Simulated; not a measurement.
**Single-point calculation, with input and output: NiGe**

The run: single-point calculation of NiGe (R-3m, 2 atoms in the cell). Method and program: DFT r2SCAN, scalar-relativistic, plane waves, PAW, no spin polarisation.

The structure was built on a prototype by a generator; it need not be a known phase. It belongs to a series of runs on one base structure; here: no spin polarisation. Figures and captions count atoms from 1; the log counts them from 0 in places.

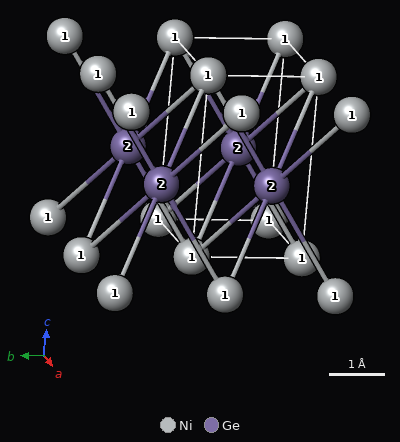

The structure as given in the input (ball-and-stick view of the reduced cell, repeated 2 × 2 × 1, seen slightly off an axis; atoms are numbered from 1 in the order of the input). An atom can appear more than once, as a periodic image. Near neighbours in the periodic cell (some may lie outside the picture): Ni has 6 Ge at 2.48 Å; Ge has 6 Ni at 2.48 Å.

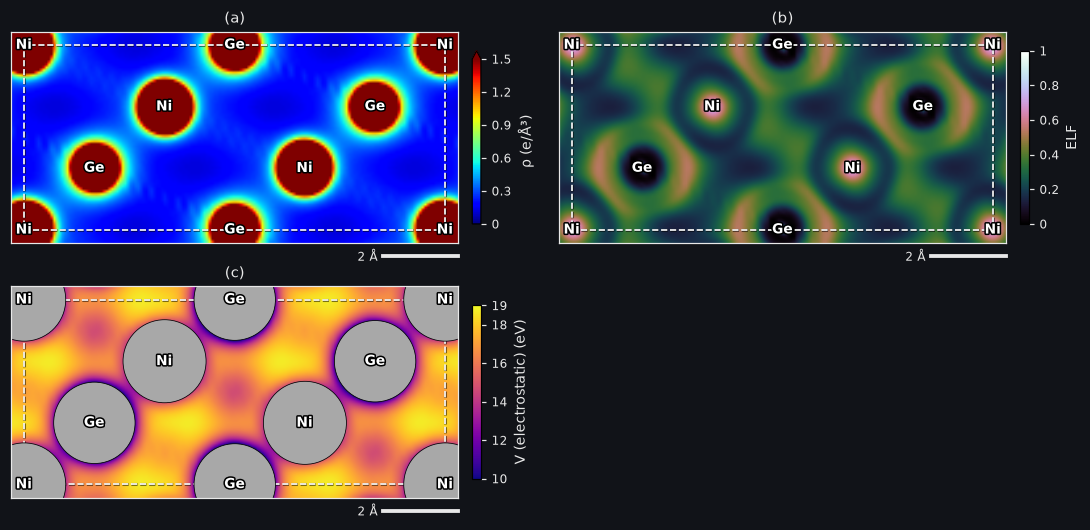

(a) valence electron density; (b) electron localisation function; (c) electrostatic potential (local pseudopotential plus Hartree) felt by an electron on the (110) plane of the conventional cell. Grey discs, where drawn, cover atomic cores. The section cuts through Ni and Ge sites. Away from the nuclei the density in this plane falls to 0.12 e/Å³ at its lowest. The strong features right at Ni lie inside the PAW spheres (semicore, d or f shells) and say nothing about bonding. Outside the cores the potential energy rises away from the atoms and is highest about 1.8 Å from the nearest atoms; outside the discs it spans about 8 eV, and its zero is arbitrary. The plotted fields are those of the smooth pseudo-waves, so they aren't physical inside the PAW spheres.

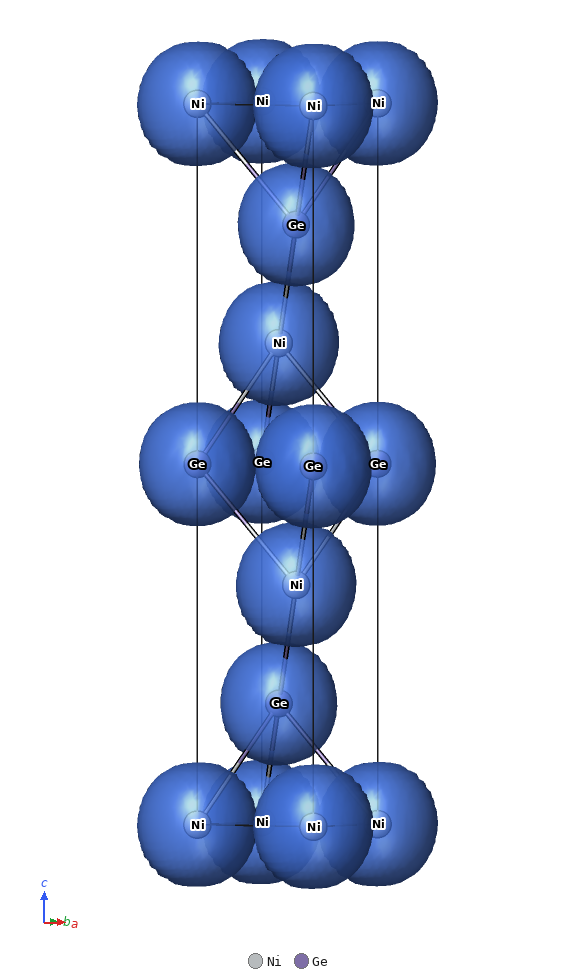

Isosurface of the valence electron density at 0.5 e/Å³ (blue), seen at an oblique angle. Sticks mark near contacts. The outline is the cell set on symmetry axes. At this value the density breaks into separate islands; it holds about 85 % of the electrons treated as valence (semicore included). It is pinched off along the Ni–Ge (2.48 Å) contacts. On the grid the lowest density along these lines, outside the cores, is 0.38 e/Å³ (Ni–Ge, 2.48 Å).

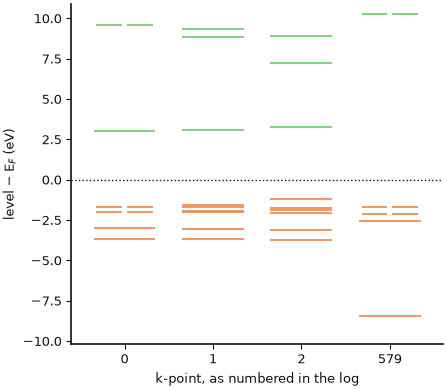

Kohn–Sham levels near the Fermi level (dotted) at the few k-points that the log prints; levels within 0.02 eV of each other stand side by side. The system is metallic on the full mesh.

The input and output of the run follow.

**Input**
```yaml
crystal:
  lattice:
    - [1.4835573452, 1.4835573452, 3.4858559201]
    - [1.4835573452, 3.4858559201, 1.4835573452]
    - [3.4858559201, 1.4835573452, 1.4835573452]
  atoms:
    - { symbol: Ni, position: [0.0, 0.0, 0.0] }
    - { symbol: Ge, position: [0.5, 0.5, 0.5] }
basis:
  ecutwfc: 500
kpoints:
  mp_grid: { grid: [18, 18, 18] }
hamiltonian:
  xc: r2scan
scf:
  occupations: { method: gaussian, width: 0.1 }
  lower_state_search: "off"
output:
  forces: true
  stress: true
  eigenvalues: true
  write_density: true
  write_potential: true
  elf: true
  volumetric_format: npy
```

Command:
```bash
dft run input.yaml --threads 1 --pin off --max-ram 2560MiB --backend cpu --events-out ev --progress --plain --runs-dir out
```

**Log**
```
basis.fft_grid_basis auto: the FFT boxes are laid along the combinations [[1, -1, 0], [0, 1, 0], [0, -1, 1]] of the cell's own vectors, 2.832, 4.069 and 2.832 Å long. The dense box has 24×30×24 points. Along the cell's own vectors, as sized, it would have 30×30×30, 1.56 times as many. Of the 12 symmetry operations that the crystal satisfies within crystal.symmetry.tolerance (time reversal apart; of a slab, those that keep its plane) the dense box along the cell's own vectors carries 12, and the one as laid loses 8 of those. basis.fft_grid_basis: typed keeps the cell's own vectors: state it where this run's energies or levels are differenced outside the engine with another run's, or held beside a run that keeps those vectors. Those combinations have planes normal to reciprocal vector 3, as the cell's own vectors have. Each planar average written beside output.write_density, output.write_potential has a row for each plane of the box: 24. The volumetric files lie along those combinations, not along the cell's own vectors: a cube or XSF file states them, and fields.json those of NumPy files.
Engine: dft, x86_64-unknown-linux-gnu
Pseudopotentials: kind: paw
Pseudopotential: Ni, paw, valence charge 18, recommended cutoff 500 eV (meta_gga), Ni.paw
Pseudopotential: Ge, paw, valence charge 14, recommended cutoff 500 eV (meta_gga), Ge.paw
Functional definition: r2SCAN
  parameter k0 = 0.174
  parameter k1 = 0.065
  parameter a1 = 4.9479
  exchange = r2scan_x(k0 = k0, k1 = k1, a1 = a1)
  correlation = r2scan_c
Crystal: 2 atoms, lattice volume = 25.871 Å³
Basis set: ecut = 500 eV, 661 PW (Γ), FFT grids on a1−a2, a2, −a2+a3, exchange–correlation on 96×120×96 points (64 copies of the dense FFT grid, shifted against one another)
Bands: 20, of which v1, the nominal top of the filled ones, is band 16 counted from 1 (15 counted from 0)
Symmetry: 12 space group operations
Space group: R-3m (ITA 166), of the structure as read, at distance tolerance 3.0e-5 Å
k-points: 580 of 5832
Non-local potential: Ni, projectors of the file, l = 0: 3, l = 1: 2, l = 2: 3, l = 3: 1
Non-local potential: Ge, projectors of the file, l = 0: 2, l = 1: 2, l = 2: 3, l = 3: 1
PAW form: soft (Blöchl's): semilocal exchange-correlation on the pseudo side does not see the compensation charge
PAW frozen core: Ni, regenerated for the run's functional (the file was generated under x = pbe(κ = 0.804, μ = 0.2195149727645171), c = pbe(β = 0.06672455060314922))
PAW frozen core: Ge, regenerated for the run's functional (the file was generated under x = pbe(κ = 0.804, μ = 0.2195149727645171), c = pbe(β = 0.06672455060314922))
PAW one-centre angular grid: Ni, 590 points (default); XC on 160 Gauss nodes
PAW one-centre angular grid: Ge, 590 points (default); XC on 160 Gauss nodes
Initial density: superposition of atomic densities (neutral atoms: chi_scale 0, normalization atom), corrected by the library's trained network
Initial wavefunctions: pseudopotential atomic-orbital guess
Functional: x = r2scan, c = r2scan; τ floored in thin density (d = 2e-4 eV/Å³)
SCF iter   1: F=-10148.083534 eV  HF=-10148.130354 eV  |F-HF|=4.68e-2  |Δ(HF+E_count)|=         —  Δρ=2.94e-2  dr2=1.59e-1  dr2_τ=4.66e-2  ethr=1.77e-3  ⟨swp⟩=4.6  Hψ=47161  notcnv=0
preconditioner: auto → Kerker (q_TF=auto, 2.827 Å⁻¹)  [metal: Δε(μ)=0.005 eV  Ē_g=18.701 eV  σ=0.100 eV  W_gap=0.03  n_scr=14 (ndim 8)  ℏωp=35.8 eV  f_vac=0.000  D(μ)=1.43/eV (n_scr^D=14)]
SCF iter   2: F=-10148.120690 eV  HF=-10148.207119 eV  |F-HF|=8.64e-2  |Δ(HF+E_count)|=   7.68e-2  Δρ=2.14e-2  dr2=6.76e-2  dr2_τ=9.86e-4  ethr=4.97e-4  ⟨swp⟩=2.3  Hψ=24462  notcnv=0  defer=10
SCF iter   3: F=-10148.185238 eV  HF=-10148.197027 eV  |F-HF|=1.18e-2  |Δ(HF+E_count)|=   1.01e-2  Δρ=9.54e-3  dr2=1.71e-2  dr2_τ=7.04e-5  ethr=2.11e-4  ⟨swp⟩=2.0  Hψ=19195  notcnv=0  defer=10
SCF iter   4: F=-10148.195438 eV  HF=-10148.195216 eV  |F-HF|=2.23e-4  |Δ(HF+E_count)|=   1.81e-3  Δρ=1.89e-3  dr2=4.85e-4  dr2_τ=2.56e-5  ethr=5.35e-5  ⟨swp⟩=1.0  Hψ=16311  notcnv=0  defer=10
SCF iter   5: F=-10148.195346 eV  HF=-10148.195460 eV  |F-HF|=1.14e-4  |Δ(HF+E_count)|=   2.45e-4  Δρ=1.74e-3  dr2=5.08e-4  dr2_τ=3.34e-6  ethr=1.51e-6  ⟨swp⟩=2.3  Hψ=23505  notcnv=0  defer=10
SCF iter   6: F=-10148.195560 eV  HF=-10148.195612 eV  |F-HF|=5.20e-5  |Δ(HF+E_count)|=   1.52e-4  Δρ=8.94e-4  dr2=1.38e-4  dr2_τ=6.05e-7  ethr=1.51e-6  ⟨swp⟩=2.0  Hψ=17797  notcnv=0  defer=10
SCF iter   7: F=-10148.195620 eV  HF=-10148.195629 eV  |F-HF|=8.58e-6  |Δ(HF+E_count)|=   1.65e-5  Δρ=3.38e-4  dr2=2.08e-5  dr2_τ=3.02e-7  ethr=4.30e-7  ⟨swp⟩=2.1  Hψ=16301  notcnv=0  defer=10
SCF iter   8: F=-10148.195627 eV  HF=-10148.195627 eV  |F-HF|=8.13e-8  |Δ(HF+E_count)|=   1.68e-6  Δρ=4.81e-5  dr2=5.78e-7  dr2_τ=3.84e-9  ethr=6.51e-8  ⟨swp⟩=2.5  Hψ=15279  notcnv=0  defer=10
SCF iter   9: F=-10148.195627 eV  HF=-10148.195627 eV  |F-HF|=1.80e-8  |Δ(HF+E_count)|=   3.21e-7  Δρ=1.64e-5  dr2=5.04e-8  dr2_τ=4.71e-10  ethr=3.13e-10  ⟨swp⟩=9.2  Hψ=88180  notcnv=0
SCF 1 converged in 9 iterations: F = -10148.195627 eV  dr2 = 5.04e-8
  Residual-converged pass: ⟨swp⟩=1.0  Hψ=13924  notcnv=0  max |occ|·‖R‖ = 7.0e-9 eV (tolerance 1.0e-8 eV)  dr2=5.04e-8  dr2_τ=4.71e-10  dr2_onsite=9.62e-9  max |Δocc| = 2.6e-10
  greatest PAW one-centre occupation: 1.002 electrons in one spin orbital (limit 2), on the Ni atom at site 0 (counted from 0), in its partial waves of l = 1
SCF converged after 9 iterations
Free energy (F): -10148.195627 eV
Harris-Foulkes:  -10148.195627 eV  (|F-HF|=1.80e-8)
Internal energy: -10148.188131 eV  (E = F + TS)
E sigma→0 (E₀):  -10148.191879 eV
Entropy (-TS):   -0.007497 eV (-3.748 meV/atom)
Fermi energy:    16.157960 eV
--- Per-component energies (eV) ---
  E_band       = -398.130657
  E_kinetic    = 397.207381
  E_local      = -5663.364605  (includes V_loc(G=0)·N_el)
  E_nonlocal   = 1066.185192
  E_hartree    = 2435.707771
  E_xc         = -148.454379
  E_vxc        = -185.870752  (∫ρ·V_xc dr)
  E_paw        = -3683.803127  (= ΣΔE_a)
  E_vpaw       = -896.267959  (= ΣTr[D̂ρ^β])
  E_aug_tail   = 0.000258  (compensation charges beyond the density's cutoff)
  E_vtau       = 12.581423  (kinetic-family band-sum trace: ∫τ·v_τ [+ j·A + Jᵃ·Aᵃ] dr)
  E_ewald      = -4550.280788
  E_core_change = -1.385834  (= ΣΔE_core)
  E_smearing   = -0.007497  (= −TS)
  E_closure    = -0.000000  (closes the sum)
  Σ components = -10148.195627   (vs F -10148.195627, Δ=0.00e0)
--- Forces (eV/Å), atoms counted from 1 ---
  atom   1  Ni     0.00000000     0.00000000    -0.00000000
  atom   2  Ge     0.00000000    -0.00000000     0.00000000
  max |Σ_I F_I| component: 2.67e-29 eV/Å
--- Stress (GPa, compression-positive) ---
        0.002636      -0.001064      -0.001064
       -0.001064       0.002636      -0.001064
       -0.001064      -0.001064       0.002636
  P = ⅓ Tr σ = 0.0026 GPa (0.026 kbar)
--- Band table (eV; the first three rows and the last of 580) ---
  k-point 0: bands = ["-90.7294", "-49.8626", "-49.5566", "-49.5566", "-9.3856", "-9.3856", "-9.2983", "-9.2191", "-9.2191", "1.9009", "12.4867", "13.1803", "14.1806", "14.1806", "14.4704", "14.4704", "19.1687", "25.7217", "25.7217", "32.1430"]
  k-point 1: bands = ["-90.7293", "-49.8624", "-49.5579", "-49.5569", "-9.3866", "-9.3811", "-9.2952", "-9.2217", "-9.2196", "1.9855", "12.4875", "13.1184", "14.1620", "14.2095", "14.4519", "14.6171", "19.2265", "25.0158", "25.5286", "30.6329"]
  k-point 2: bands = ["-90.7290", "-49.8620", "-49.5614", "-49.5578", "-9.3899", "-9.3679", "-9.2859", "-9.2291", "-9.2211", "2.2393", "12.4547", "13.0521", "14.0854", "14.2938", "14.3983", "14.9767", "19.4107", "23.3708", "25.0567", "29.4686"]
  k-point 579: bands = ["-90.7294", "-49.8634", "-49.5567", "-49.5567", "-9.3840", "-9.3840", "-9.2896", "-9.2145", "-9.2145", "3.2467", "7.7220", "13.5778", "14.0664", "14.0664", "14.4709", "14.4709", "26.4509", "26.4509", "28.8398", "30.2031"]
```

**Key numbers**

```csv
quantity,value
outcome,converged
space group (tolerance 0.01 Å),R-3m (166)
electrons treated,32
free energy,−10148.1956 eV
Fermi energy,16.158 eV
gap on the k-point mesh,none (metallic)
pressure,0.00 GPa
largest force (length of the vector),under 0.001 eV/Å
hardware,"1 thread of Intel Xeon @ 2.50GHz (Skylake/Cascade Lake), 189 GiB of memory available, shared host"
wall time,99 s
peak memory,0.67 GiB
```

The run has no spin polarisation, so a magnetic state may lie lower.
